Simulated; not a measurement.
# Geometry relaxation, with input and output: Cu

Cu (P6₃/mmc, 2 atoms in the cell), computed with DFT, PBE, PAW with the program's default frozen-core files, scalar-relativistic, no spin polarisation.

Its volume is 0.40 times that of the source entry. It belongs to a series of runs on one base structure; here: shape and atoms relaxed at 0.4 of the volume. Figures and captions count atoms from 1; the log counts them from 0 in places.

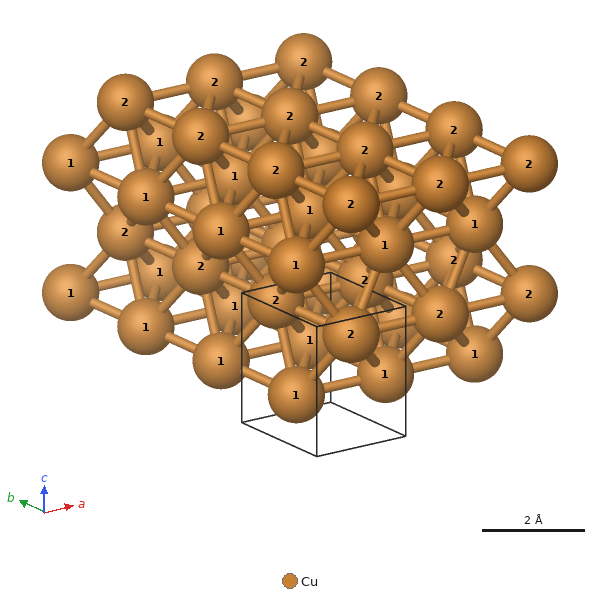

Fig. 1: The input geometry (ball-and-stick view of the cell of the calculation, repeated 3 × 4 × 2, seen at an oblique angle; atoms are numbered from 1 in the order of the input). Near neighbours in the crystal (not all of them lie inside the picture): Cu has 12 Cu at 1.88 to 1.90 Å.

## Summary

| quantity | value |
| --- | --- |
| outcome | converged |
| space group (tolerance 0.01 Å) | P6₃/mmc (194) |
| electrons treated | 38 |
| free energy | −13227.9060 eV |
| Fermi energy | 49.203 eV |
| pressure | 1199.22 GPa |
| final volume | 9.57 Å³ |
| largest force (length of the vector) at the end | under 0.001 eV/Å |
| final cell | a = 1.889 Å, b = 1.889 Å, c = 3.097 Å, α = 90.00°, β = 90.00°, γ = 120.00° |
| hardware | 1 thread of Intel Xeon (Granite Rapids), 64 GiB of memory available, shared host |
| wall time | 7.8 s |
| peak memory | 0.39 GiB |

## Remarks

The cell is under a pressure of 1199 GPa at this level, so it is not at its volume of zero pressure.

## The input
```yaml
crystal:
  lattice:
    - [1.8844674503, 0.0, 0.0]
    - [-0.9422337251, 1.6319966846, 0.0]
    - [0.0, 0.0, 3.1126583349]
  atoms:
    - { symbol: Cu, position: [0.3333333333, 0.6666666667, 0.25] }
    - { symbol: Cu, position: [0.6666666667, 0.3333333333, 0.75] }
kpoints:
  mp_grid: { grid: [19, 19, 10] }
scf:
  occupations: { method: fermi_dirac, width: 0.05 }
hamiltonian:
  xc: pbe
  pseudopotentials: { kind: paw }
output:
  forces: true
  stress: true
  write_density: true
  write_potential: true
  elf: true
  volumetric_format: npy
relax:
  f_tol: 0.005
  max_steps: 30
  cell: { stress_tol: 0.75, fix: [volume] }
```

Launched with:
```bash
dft run input.yaml --threads 1 --pin off --max-ram 2048MiB --backend cpu --events-out ev --progress --plain --runs-dir out
```

## The program's output
```
Engine: dft, x86_64-unknown-linux-gnu
Pseudopotentials: kind: paw
Pseudopotential: Cu, paw, valence charge 19, recommended cutoff 420 eV (normal), Cu.paw
Functional definition: PBE
  parameter kappa = 0.804
  parameter beta = 0.06672455060314922
  exchange = pbe_x(kappa = kappa, mu = beta*pi^2/3)
  correlation = pbe_c(beta = beta)
Crystal: 2 atoms, lattice volume = 9.573 Å³
Basis set: ecut = 420 eV, 197 PW (Γ), exchange–correlation on 30×30×48 points (8 copies of the dense FFT grid, shifted against one another)
Bands: 23, of which v1, the nominal top of the filled ones, is band 19 counted from 1 (18 counted from 0)
Symmetry: 24 space group operations
Space group: P63/mmc (ITA 194), of the structure as read, at distance tolerance 2.1e-5 Å
k-points: 240 of 3610
Non-local potential: Cu, projectors of the file, l = 0: 3, l = 1: 2, l = 2: 3, l = 3: 1
PAW form: soft (Blöchl's): semilocal exchange-correlation on the pseudo side does not see the compensation charge
PAW one-centre angular grid: Cu, 590 points (default); XC on 64 Gauss nodes
Initial density: superposition of atomic densities (neutral atoms: chi_scale 0, normalization atom), corrected by the library's trained network
Initial wavefunctions: pseudopotential atomic-orbital guess
Functional: x = pbe(κ = 0.804, μ = 0.2195149727645171), c = pbe(β = 0.06672455060314922)
SCF iter   1: F=—  HF=-13229.408690 eV  |F-HF|=—  |Δ(HF+E_count)|=         —  Δρ=2.98e-1  dr2=3.60e0  ethr=1.77e-3  ⟨swp⟩=5.1  Hψ=22712  notcnv=0
preconditioner: auto → none  [metal: Δε(μ)=0.022 eV  Ē_g=23.833 eV  σ=0.050 eV  W_gap=0.11  n_scr=2 (ndim 8)  ℏωp=56.3 eV  f_vac=0.000  D(μ)=0.30/eV (n_scr^D=2)  sad-step TF]
SCF iter   2: F=—  HF=-13228.139807 eV  |F-HF|=—  |Δ(HF+E_count)|=    1.27e0  Δρ=4.53e-2  dr2=9.83e-2  ethr=1.77e-3  ⟨swp⟩=3.3  Hψ=14055  notcnv=0  defer=39
SCF iter   3: F=—  HF=-13227.929296 eV  |F-HF|=—  |Δ(HF+E_count)|=   2.11e-1  Δρ=3.02e-2  dr2=4.19e-2  ethr=2.59e-4  ⟨swp⟩=3.5  Hψ=11922  notcnv=0  defer=39
SCF iter   4: F=—  HF=-13227.899762 eV  |F-HF|=—  |Δ(HF+E_count)|=   2.95e-2  Δρ=4.21e-3  dr2=4.96e-4  ethr=1.10e-4  ⟨swp⟩=2.3  Hψ=9137  notcnv=0  defer=39
SCF iter   5: F=—  HF=-13227.902382 eV  |F-HF|=—  |Δ(HF+E_count)|=   2.62e-3  Δρ=7.38e-4  dr2=2.45e-5  ethr=1.30e-6  ⟨swp⟩=2.5  Hψ=10891  notcnv=0  defer=39
SCF iter   6: F=—  HF=-13227.902362 eV  |F-HF|=—  |Δ(HF+E_count)|=   2.03e-5  Δρ=1.01e-4  dr2=4.67e-7  ethr=6.45e-8  ⟨swp⟩=2.1  Hψ=8515  notcnv=0  defer=39
SCF iter   7: F=-13227.902362 eV  HF=-13227.902362 eV  |F-HF|=2.94e-9  |Δ(HF+E_count)|=   2.92e-7  Δρ=9.26e-6  dr2=3.82e-9  ethr=2.63e-10  ⟨swp⟩=9.9  Hψ=44496  notcnv=0
SCF 1 converged in 7 iterations: F = -13227.902362 eV  dr2 = 3.82e-9
  Residual-converged pass: ⟨swp⟩=1.0  Hψ=6484  notcnv=0  max |occ|·‖R‖ = 7.1e-9 eV (tolerance 1.0e-8 eV)  dr2=3.82e-9  dr2_onsite=3.04e-9  max |Δocc| = 3.3e-11
  greatest PAW one-centre occupation: 1.001 electrons in one spin orbital (limit 2), on the Cu atom at site 1 (counted from 0), in its partial waves of l = 1
relax step   1: F+E_penalty+E_count = -13227.90236155 eV  Δ(F+E_penalty+E_count) = +0.000e0 eV  max|allowed force component| = 4.626e-17 eV/Å  Δτ_max = 0.0000 Å  P = +1199.324 GPa  Ω = 9.573 Å³  fix = [volume]  reactions: volume +1199.324 GPa  (7 SCF iters, accepted)
Initial density: handed on by an earlier stage of this run
Initial wavefunctions: those handed on with the density
iter 1 solved again at ethr=1.55e-8 eV; its pass at ethr=3.10e-3 eV (dr2=5.90e-6 eV) is discarded
SCF iter   1: F=—  HF=-13227.905368 eV  |F-HF|=—  |Δ(HF+E_count)|=         —  Δρ=3.76e-4  dr2=4.84e-6  ethr=1.55e-8  ⟨swp⟩=3.3  Hψ=32564  notcnv=0
preconditioner: auto → none  [metal: Δε(μ)=0.032 eV  Ē_g=23.007 eV  σ=0.050 eV  W_gap=0.16  n_scr=2 (ndim 8)  ℏωp=56.3 eV  f_vac=0.000  D(μ)=0.28/eV (n_scr^D=2)]
SCF iter   2: F=—  HF=-13227.905370 eV  |F-HF|=—  |Δ(HF+E_count)|=   1.88e-6  Δρ=1.68e-4  dr2=7.80e-7  ethr=1.27e-8  ⟨swp⟩=2.1  Hψ=7409  notcnv=0
SCF iter   3: F=—  HF=-13227.905371 eV  |F-HF|=—  |Δ(HF+E_count)|=   1.42e-6  Δρ=7.65e-5  dr2=2.27e-7  ethr=5.26e-10  ⟨swp⟩=10.0  Hψ=48452  notcnv=0
SCF iter   4: F=-13227.905371 eV  HF=-13227.905371 eV  |F-HF|=2.22e-9  |Δ(HF+E_count)|=   1.08e-7  Δρ=1.68e-5  dr2=8.20e-9  ethr=5.26e-10  ⟨swp⟩=9.1  Hψ=40968  notcnv=0
SCF 2 converged in 4 iterations: F = -13227.905371 eV  dr2 = 8.20e-9
  Residual-converged pass: ⟨swp⟩=1.0  Hψ=6485  notcnv=0  max |occ|·‖R‖ = 7.1e-9 eV (tolerance 1.0e-8 eV)  dr2=8.20e-9  dr2_onsite=1.16e-8  max |Δocc| = 2.3e-11
relax step   2: F+E_penalty+E_count = -13227.90537087 eV  Δ(F+E_penalty+E_count) = -3.009e-3 eV  max|allowed force component| = 3.238e-17 eV/Å  Δτ_max = 0.0000 Å  P = +1199.234 GPa  Ω = 9.573 Å³  energy of the carried Pulay correction = +4.247e-6 eV  fix = [volume]  reactions: volume +1199.234 GPa  (4 SCF iters, dr2 threshold 2.00e-7 eV, accepted)
iter 1 solved again at ethr=8.41e-9 eV; its pass at ethr=3.10e-3 eV (dr2=3.20e-6 eV) is discarded
SCF iter   1: F=—  HF=-13227.906034 eV  |F-HF|=—  |Δ(HF+E_count)|=         —  Δρ=2.82e-4  dr2=2.74e-6  ethr=8.41e-9  ⟨swp⟩=3.3  Hψ=31902  notcnv=0
preconditioner: auto → none  [metal: Δε(μ)=0.069 eV  Ē_g=23.004 eV  σ=0.050 eV  W_gap=0.33  n_scr=2 (ndim 8)  ℏωp=56.3 eV  f_vac=0.000  D(μ)=0.28/eV (n_scr^D=2)]
SCF iter   2: F=—  HF=-13227.906035 eV  |F-HF|=—  |Δ(HF+E_count)|=   9.27e-7  Δρ=1.27e-4  dr2=4.51e-7  ethr=7.22e-9  ⟨swp⟩=2.1  Hψ=6914  notcnv=0
SCF iter   3: F=-13227.906036 eV  HF=-13227.906036 eV  |F-HF|=4.14e-9  |Δ(HF+E_count)|=   7.28e-7  Δρ=1.71e-5  dr2=8.75e-9  ethr=5.26e-10  ⟨swp⟩=9.3  Hψ=41894  notcnv=0
SCF 3 converged in 3 iterations: F = -13227.906036 eV  dr2 = 8.75e-9
  Residual-converged pass: ⟨swp⟩=1.0  Hψ=6484  notcnv=0  max |occ|·‖R‖ = 7.1e-9 eV (tolerance 1.0e-8 eV)  dr2=8.75e-9  dr2_onsite=1.10e-8  max |Δocc| = 5.0e-11
relax step   3: F+E_penalty+E_count = -13227.90603586 eV  Δ(F+E_penalty+E_count) = -6.650e-4 eV  max|allowed force component| = 4.857e-17 eV/Å  Δτ_max = 0.0000 Å  P = +1199.219 GPa  Ω = 9.573 Å³  energy of the carried Pulay correction = +7.339e-6 eV  fix = [volume]  reactions: volume +1199.219 GPa  (3 SCF iters, dr2 threshold 2.00e-7 eV, accepted)
Initial wavefunctions: pseudopotential atomic-orbital guess (no wavefunctions were taken with the density)
iter 1 solved again at ethr=5.78e-9 eV; its pass at ethr=3.10e-3 eV (dr2=2.20e-6 eV) is discarded
SCF iter   1: F=—  HF=-13227.906031 eV  |F-HF|=—  |Δ(HF+E_count)|=         —  Δρ=4.83e-5  dr2=3.54e-8  ethr=5.78e-9  ⟨swp⟩=4.7  Hψ=44585  notcnv=0
SCF iter   2: F=—  HF=-13227.906031 eV  |F-HF|=—  |Δ(HF+E_count)|=   3.82e-7  Δρ=2.35e-5  dr2=7.80e-9  ethr=9.31e-11  ⟨swp⟩=2.2  Hψ=9574  notcnv=0
SCF iter   3: F=-13227.906031 eV  HF=-13227.906031 eV  |F-HF|=2.29e-9  |Δ(HF+E_count)|=   3.53e-9  Δρ=1.00e-5  dr2=2.45e-9  ethr=1.18e-11  ⟨swp⟩=9.6  Hψ=40366  notcnv=0
SCF 4 converged in 3 iterations: F = -13227.906031 eV  dr2 = 2.45e-9
relax step   4: F+E_penalty+E_count = -13227.90603054 eV  Δ(F+E_penalty+E_count) = +5.327e-6 eV  max|allowed force component| = 5.551e-17 eV/Å  Δτ_max = 0.0000 Å  P = +1199.216 GPa  Ω = 9.573 Å³  fix = [volume]  reactions: volume +1199.216 GPa  stress off target by 1.22e-1 GPa on what of the cell is left free  SCF on the basis re-selected at this cell (its energy is not comparable with the rows above)  (3 SCF iters)
```

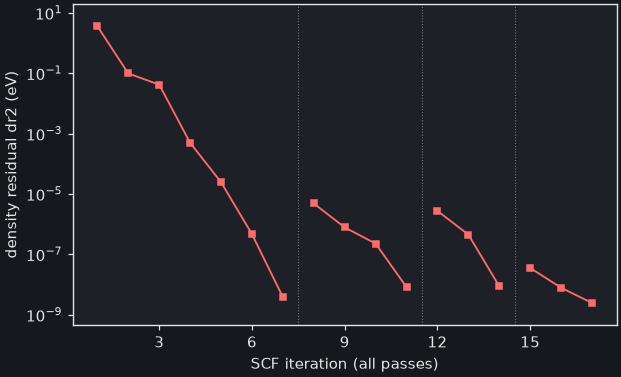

Fig. 2: Convergence of the self-consistent field: density residual dr2 against the SCF iteration. The dotted lines part the SCF passes of the relaxation: geometry steps, rejected trials and re-solves on a re-selected basis. The passes take 7, 4, 3 and 3 iterations.

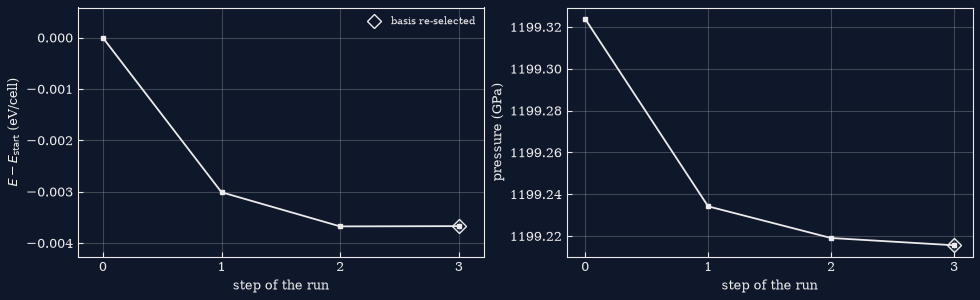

Fig. 3: Progress of the relaxation, step by step (the first geometry is step 0 here and step 1 in the log).

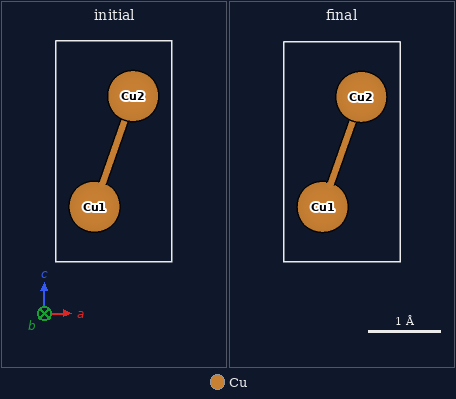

Fig. 4: Before (left) and after (right) the relaxation, at one scale (ball-and-stick view of the cell of the calculation, along the b axis). The energy falls by 3.7 meV per cell of the calculation in 2 geometry steps. All forces vanish by symmetry, so only the cell relaxes. Pressure: 1199.32 GPa at the start and 1199.22 GPa at the end. No atom moves by more than 0.005 Å relative to the cell. The drawn cell changes at constant volume: a = b 1.884 → 1.889 Å (+0.3 %), c 3.113 → 3.097 Å (−0.5 %). Among the contacts that change: Cu1–Cu2 1.899 → 1.894 Å, Cu1–Cu1 1.884 → 1.889 Å. The space group stays P6_3/mmc (No. 194). A last SCF at the same geometry on a re-selected plane-wave basis shifts the energy by +0.0 meV per cell of the calculation. (Atoms are counted from 1 in the order of the input.)

```
basis re-selected at this cell: Δ(F+E_penalty+E_count) = +5.327e-6 eV, ΔP = -0.003 GPa vs the last step (what re-selecting the basis moved, of the pressure what is left beyond the Pulay correction that the steps carried, after the strain that the cell walked since its last selection, with what the two solves' SCF thresholds leave and, on support functions, any second-order correction that the steps lacked; it is no measure of the basis error at this ecutwfc). This SCF's stress stands 1.22e-1 GPa from its target on what of the cell is left free (relax.cell.stress_tol is 7.50e-1 GPa) and its largest allowed force component is 5.55e-17 eV/Å (relax.f_tol is 5.00e-3 eV/Å): within both
SCF converged after 3 iterations
Free energy (F): -13227.906031 eV
Harris-Foulkes:  -13227.906031 eV  (|F-HF|=2.29e-9)
Internal energy: -13227.903735 eV  (E = F + TS)
E sigma→0 (E₀):  -13227.904883 eV
Entropy (-TS):   -0.002296 eV (-1.148 meV/atom)
Fermi energy:    49.203279 eV
--- Per-component energies (eV) ---
  E_band       = 306.174065
  E_kinetic    = 648.238346
  E_local      = -4538.770182  (includes V_loc(G=0)·N_el)
  E_nonlocal   = 841.534086
  E_hartree    = 2276.707669
  E_xc         = -197.550946
  E_vxc        = -256.238431  (∫ρ·V_xc dr)
  E_paw        = -3349.421182  (= ΣΔE_a)
  E_vpaw       = -942.009648  (= ΣTr[D̂ρ^β])
  E_aug_tail   = 0.000570  (compensation charges beyond the density's cutoff)
  E_ewald      = -8908.642096
  E_smearing   = -0.002296  (= −TS)
  E_closure    = -0.000000  (closes the sum)
  Σ components = -13227.906031   (vs F -13227.906031, Δ=0.00e0)
--- Forces (eV/Å), atoms counted from 1 ---
  atom   1  Cu    -0.00000000     0.00000000     0.00000000
  atom   2  Cu     0.00000000     0.00000000     0.00000000
  max |Σ_I F_I| component: 1.85e-17 eV/Å
--- Stress (GPa, compression-positive) ---
     1199.276430      -0.000000       0.000000
       -0.000000    1199.276430      -0.000000
        0.000000       0.000000    1199.094002
  P = ⅓ Tr σ = 1199.2156 GPa (11992.156 kbar)
--- Band table (eV; the first three rows and the last of 240) ---
  k-point 0: bands = ["-68.8792", "-68.2297", "-27.2642", "-25.0833", "-25.0833", "-24.7908", "-24.7857", "-24.7857", "30.1247", "34.1472", "39.6695", "39.8689", "39.8689", "40.7641", "40.7641", "41.9244", "41.9244", "44.4581", "44.8075", "44.8075", "59.9842", "75.4856", "80.4323"]
  k-point 1: bands = ["-68.8639", "-68.2464", "-27.2062", "-25.0760", "-25.0760", "-24.8539", "-24.7930", "-24.7930", "30.3074", "34.1875", "39.5976", "39.8076", "39.8076", "40.6895", "40.6895", "42.0843", "42.0843", "43.9355", "44.7991", "44.7991", "60.6843", "75.2427", "80.3587"]
  k-point 2: bands = ["-68.8203", "-68.2945", "-27.0374", "-25.0549", "-25.0549", "-25.0364", "-24.8142", "-24.8142", "30.8386", "34.2824", "39.4022", "39.6904", "39.6904", "40.4908", "40.4908", "42.4865", "42.4865", "42.6450", "44.7531", "44.7531", "62.5196", "74.6549", "79.8498"]
  k-point 239: bands = ["-68.0699", "-68.0699", "-26.7500", "-26.7500", "-26.2255", "-26.2255", "-25.2107", "-25.2107", "36.4011", "36.4011", "37.1431", "37.1431", "39.2510", "39.2510", "41.7529", "41.7529", "44.9847", "44.9847", "56.3005", "56.3005", "59.7329", "59.7329", "65.5236"]
--- Relaxed structure (3 steps of the walk, 3 accepted, 1 SCFs on fresh bases) ---
  F+E_penalty+E_count = -13227.90603054 eV   max|allowed force component| = 5.551e-17 eV/Å   (the final SCF, on the basis selected at the relaxed cell)
  cell:  # Å, volume = 9.5728 Å³
    - [1.8893233266961613, -2.8941943971484664e-11, 3.646487454090147e-33]
    - [-0.9446616633230163, 1.636201996895873, -3.389883366701825e-33]
    - [6.02306480011953e-33, -2.988004803184298e-33, 3.096678793198212]
  atoms:
    - { symbol: Cu, position: [0.3333333333333333, 0.6666666666666667, 0.25] }
    - { symbol: Cu, position: [0.6666666666666665, 0.33333333333333337, 0.7499999999999998] }
```

## File v_z.tsv
```
# z_ang	v_es[eV]	v_tot[eV]
# format = dft-planar-average/11
# xc	pbe
# density_cutoff_ev	1680
# datasets	Cu=:simpson_from_first_knot:soft
# lattice	1.889323327	-0.000000000	0.000000000
# lattice	-0.944661663	1.636201997	-0.000000000
# lattice	0.000000000	-0.000000000	3.096678793
# sites	2
# site	29	0.000000000	1.090801331	0.774169698
# site	29	0.944661663	0.545400666	2.322509095
0.000000	3.052214e1	1.500515e1
0.129028	2.858641e1	1.287433e1
0.258057	2.385743e1	7.578432e0
0.387085	1.865138e1	1.523077e0
0.516113	1.453141e1	-3.521757e0
0.645141	1.201244e1	-6.748223e0
0.774170	1.118093e1	-7.839826e0
0.903198	1.201244e1	-6.748223e0
1.032226	1.453141e1	-3.521757e0
1.161255	1.865138e1	1.523077e0
1.290283	2.385743e1	7.578432e0
1.419311	2.858641e1	1.287433e1
1.548339	3.052214e1	1.500515e1
1.677368	2.858641e1	1.287433e1
1.806396	2.385743e1	7.578432e0
1.935424	1.865138e1	1.523077e0
2.064453	1.453141e1	-3.521757e0
2.193481	1.201244e1	-6.748223e0
2.322509	1.118093e1	-7.839826e0
2.451537	1.201244e1	-6.748223e0
2.580566	1.453141e1	-3.521757e0
2.709594	1.865138e1	1.523077e0
2.838622	2.385743e1	7.578432e0
2.967651	2.858641e1	1.287433e1
```

## Trajectory as extended XYZ (Å, eV, eV/Å), 4 frames, from step=1 to step=4
```
2
Lattice="1.8845 0.0000 0.0000 -0.9422 1.6320 0.0000 0.0000 0.0000 3.1127" Properties=species:S:1:pos:R:3:forces:R:3 step=1 energy=-13227.90236 pressure_GPa=1199.32
Cu    0.0000    1.0880    0.7782    0.0000   0.0000   0.0000
Cu    0.9422    0.5440    2.3345    0.0000   0.0000   0.0000
2
Lattice="1.8873 0.0000 0.0000 -0.9436 1.6344 0.0000 0.0000 0.0000 3.1034" Properties=species:S:1:pos:R:3:forces:R:3 step=2 energy=-13227.90537 pressure_GPa=1199.23
Cu    0.0000    1.0896    0.7759    0.0000   0.0000   0.0000
Cu    0.9436    0.5448    2.3276    0.0000   0.0000   0.0000
2
Lattice="1.8893 0.0000 0.0000 -0.9447 1.6362 0.0000 0.0000 0.0000 3.0967" Properties=species:S:1:pos:R:3:forces:R:3 step=3 energy=-13227.90604 pressure_GPa=1199.22
Cu    0.0000    1.0908    0.7742    0.0000   0.0000   0.0000
Cu    0.9447    0.5454    2.3225    0.0000   0.0000   0.0000
2
Lattice="1.8893 0.0000 0.0000 -0.9447 1.6362 0.0000 0.0000 0.0000 3.0967" Properties=species:S:1:pos:R:3:forces:R:3 step=4 energy=-13227.90603 pressure_GPa=1199.22
Cu    0.0000    1.0908    0.7742    0.0000   0.0000   0.0000
Cu    0.9447    0.5454    2.3225    0.0000   0.0000   0.0000
```

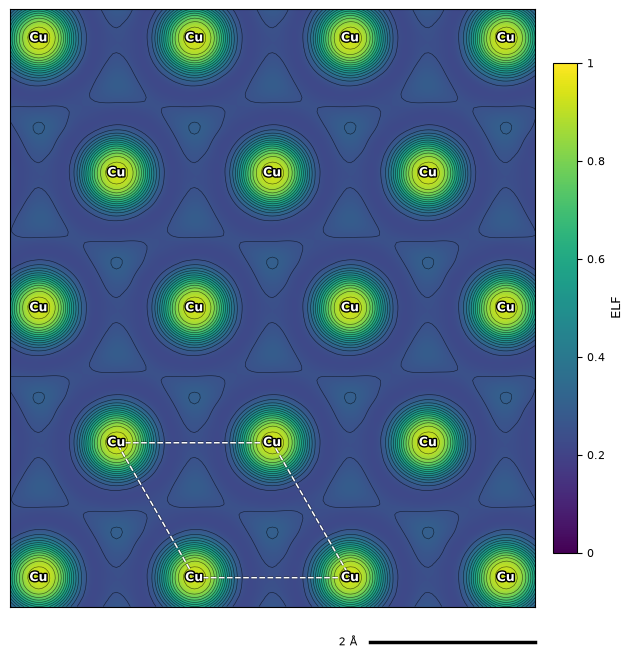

Fig. 5: Electron localisation function on the (001) plane of the conventional cell. The section cuts through Cu sites. Cu–Cu (1.89 Å): the ELF is about 0.25 at the midpoint; no shared electron pair. The strong features right at Cu lie inside the PAW spheres (semicore, d or f shells) and say nothing about bonding. In a PAW calculation such maps are meaningful between the atoms, not at the nuclei.
